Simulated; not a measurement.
Structure of Cs:

```xyz
8
Lattice="11.3467 0.0000 0.0000 0.0000 11.3467 0.0000 0.0000 0.0000 11.3467" Properties=species:S:1:pos:R:3 pbc="T T T"
Cs    8.5100    8.5100    8.5100
Cs    0.0000    5.6733    0.0000
Cs    8.5100    2.8367    2.8367
Cs    0.0000    0.0000    5.6733
Cs    2.8367    8.5100    2.8367
Cs    5.6733    5.6733    5.6733
Cs    2.8367    2.8367    8.5100
Cs    5.6733    0.0000    0.0000
```

Basis of the simulation: the input geometry of an electronic-structure calculation (not necessarily at equilibrium); the starting structure was generated, so it need not be a known form of this composition.

### Which powder rings are expected with λ = 0.1665 Å and a flat detector at 1700 mm? List the innermost 6, leaving out those under 3 % of the strongest.

```
ring    radius  2θ (°)  d (Å)  hkl
   1   43.2 mm    1.46   6.55  111
   2   70.6 mm    2.38   4.01  220
   3   82.8 mm    2.79   3.42  311
   4   99.9 mm    3.36   2.84  400
   5  108.9 mm    3.67   2.60  331
   6  122.4 mm    4.12   2.32  422
```

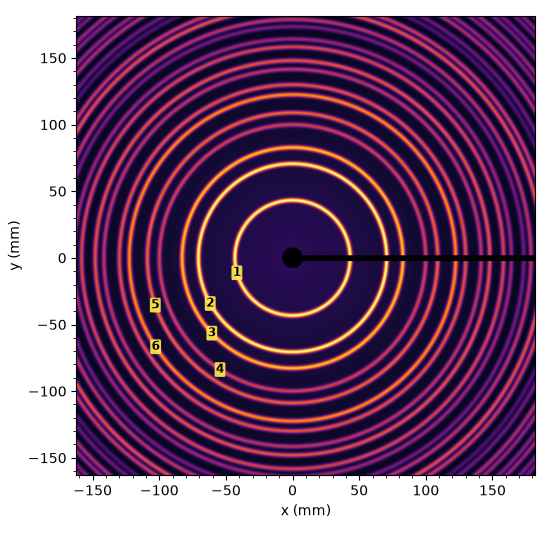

Simulated X-ray powder rings on a flat area detector normal to the beam: λ = 0.1665 Å, sample-to-detector distance 1700 mm, axes in mm from the beam centre, beam polarised horizontally, for a fine-grained powder without texture. Kinematic intensities with B = 0.8 Å² for all atoms, without absorption; brightness goes as intensity to the power 0.4, clipped at the top. Reflections closer than the ring width show as one ring. The numbers mark the rings of the table.

The run behind this (2 atoms in its input) took 33 s of wall time on one thread of Intel Xeon Platinum 8259CL (Skylake/Cascade Lake). Command: `dft run input.yaml --threads 1 --pin off --max-ram 3584MiB --backend cpu --events-out ev --progress --plain --runs-dir out`. The host was shared with other jobs. The program was a development build.
